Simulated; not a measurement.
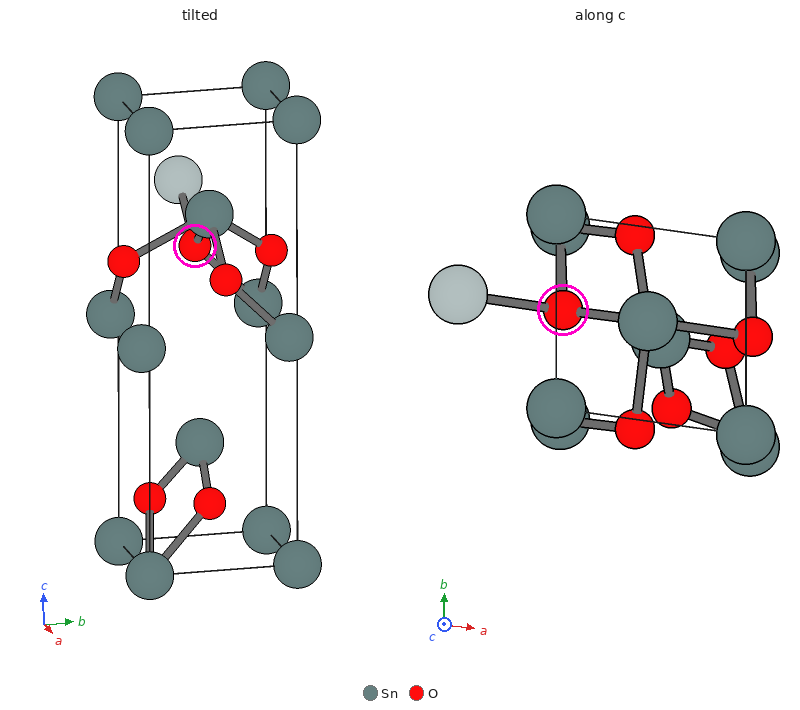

The structure above is drawn in ball-and-stick style and viewed slightly off an axis and along the c axis. The wireframe shows the unit cell. The neighbours of the ringed atom that lie outside the box are added in fainter colours.

The cell is given by a = 3.697 Å, b = 3.741 Å, c = 10.872 Å, α = 90.19°, β = 90.47°, γ = 98.00°.

Question: Work out the formula from the picture.

Answer: SnO. The cell holds 4 Sn, 4 O, counting shared atoms by their share.

Question: What sits at the ringed site, and what is around it?

Answer: It is an oxygen atom, bonded to three Sn in a trigonal pyramidal arrangement at about 2.0 to 2.4 Å.

Where the cell comes from: a known structure type with the cell strained and the atoms shaken on purpose. No relaxation was applied. A calculation with the program used it as input.

At this level of theory the cell isn't at rest (compressed, at 16 GPa and force components up to 10.7 eV/Å), so its distances can differ from those at equilibrium, the more so the softer the solid.

Cost: the run behind this (8 atoms in its input) needed 48 s on one thread (processor not recorded). The program was a development build.
